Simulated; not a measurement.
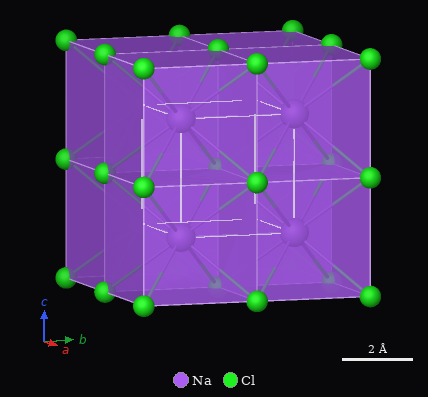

We look at a polyhedral model of the crystal slightly off an axis. The conventional unit cell is drawn as a box. A few atoms beyond the faces are included.

NaCl, caesium chloride (CsCl, B2) type, space group Pm-3m (No. 221), a = 3.460 Å, b = 3.460 Å, c = 3.460 Å, α = 90.00°, β = 90.00°, γ = 90.00°. Provenance: a structure type filled with these elements by a generator (whether the compound takes this form wasn't checked). Earlier steps of the study may have refined or changed the cell and positions. It was run through an electronic-structure code as a DFT input.

This one geometry was computed with an electronic-structure code (DFT, plane waves, PAW) at six levels of theory: dielectric-dependent PBE0 (fraction 1/eps_inf of PBE), Hartree-Fock, r2SCAN, LDA, PBE0 and PBE. It was relaxed beforehand with r2SCAN.

**Which level gives the highest pressure at this volume, and what does that say about its equilibrium volume?**

Highest: Hartree-Fock (2.9 GPa), which points to the largest equilibrium volume. Lowest, with the smallest volume: LDA (-2.3 GPa). Levels within 0.5 GPa of each other can't be told apart.

**How does the band gap change with the level of theory?**

LDA: a gap of 3.72 eV, indirect; PBE: a gap of 4.10 eV, indirect; r2SCAN: a gap of 4.92 eV, indirect; PBE0: a gap of 6.15 eV, indirect; dielectric-dependent PBE0 (fraction 1/eps_inf of PBE): a gap of 7.12 eV, indirect; Hartree-Fock: a gap of 12.65 eV, indirect.

**Collect the results in a table.**

| level | cutoff (eV) | k-mesh of the run's cell | gap (eV) | pressure (GPa) |
| --- | --- | --- | --- | --- |
| dielectric-dependent PBE0 (fraction 1/eps_inf of PBE) | 420 | 6×6×6 | 7.12 | 0.2 |
| Hartree-Fock | 420 | 6×6×6 | 12.65 | 2.9 |
| r2SCAN | 500 | 8×8×8 | 4.92 | 0.0 |
| LDA | 420 | 8×8×8 | 3.72 | -2.3 |
| PBE0 | 420 | 6×6×6 | 6.15 | 0.5 |
| PBE | 420 | 8×8×8 | 4.10 | 1.2 |

Gaps are taken on the k-mesh, the band path or extra points of each run.

Time and hardware: 6 timed runs behind this (inputs of 2 atoms) took 0.66 to 19 s of wall time each (median 8.8 s), on 4 threads of AMD EPYC 7R43 (Zen 3). For example: LDA single point, 0.66 s; PBE band structure, 0.94 s; r2SCAN single point, 1.3 s; PBE0 single point, 16 s. Launch command: `dft run input.yaml --threads 4 --pin off --max-ram 7372MiB --backend cpu --events-out ev --progress --plain --runs-dir out`. The times give a sense of scale, and aren't a controlled comparison. The hosts were shared with other jobs. The program was a development build.
